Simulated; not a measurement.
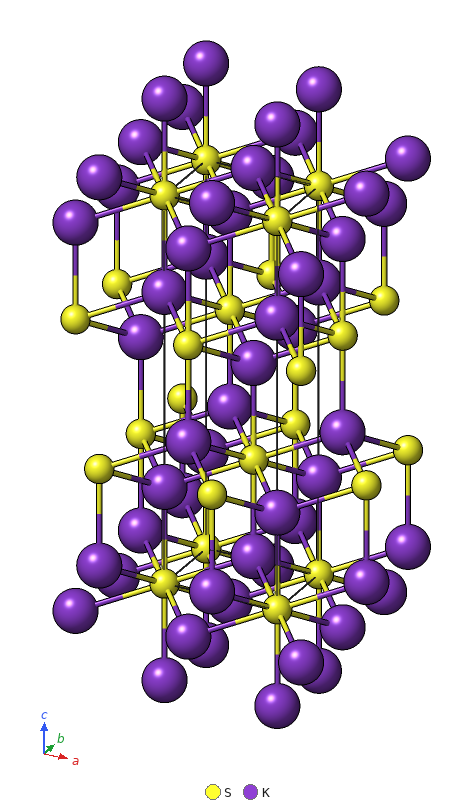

The image is a ball-and-stick drawing of a crystal, viewed slightly off an axis. The wireframe shows the conventional unit cell. Outside the box, the atoms bonded to those within are drawn.

K$_{2}$S, space group R-3m (No. 166), a = 5.184 Å, b = 5.184 Å, c = 12.944 Å, α = 90.00°, β = 90.00°, γ = 120.00°. It goes back to a structure type filled with these elements by a generator (whether the compound takes this form wasn't checked). The cell was then strained or its atoms displaced on purpose. The program was used for an electronic-structure calculation on it.

This one geometry was computed with an electronic-structure code (DFT, plane waves, PAW) at three levels of theory: HSE06, PBE and r2SCAN. It was relaxed with r2SCAN and then strained.

**How does the band gap change with the level of theory?**

PBE: a gap of 2.40 eV, indirect; r2SCAN: a gap of 2.77 eV, indirect; HSE06: a gap of 3.33 eV, indirect.

**Collect the results in a table.**

| level | cutoff (eV) | k-mesh of the run's cell | gap (eV) | pressure (GPa) |
| --- | --- | --- | --- | --- |
| HSE06 | 420 | 4×4×4 | 3.33 | 0.4 |
| PBE | 420 | 6×6×6 | 2.40 | 0.7 |
| r2SCAN | 500 | 6×6×6 | 2.77 | 0.2 |

Gaps are taken on the k-mesh, the band path or extra points of each run.

Wall times with 3 atoms in the input: PBE single point, 2.4 s; r2SCAN single point, 5.2 s; HSE06 single point, 47 s. They ran on 2 threads (processor not recorded). Launch command: `dft run input.yaml --threads 2 --pin off --max-ram 2211MiB --backend cpu --events-out ev --progress --plain --runs-dir out`. This isn't a like-for-like benchmark. The program was a development build.
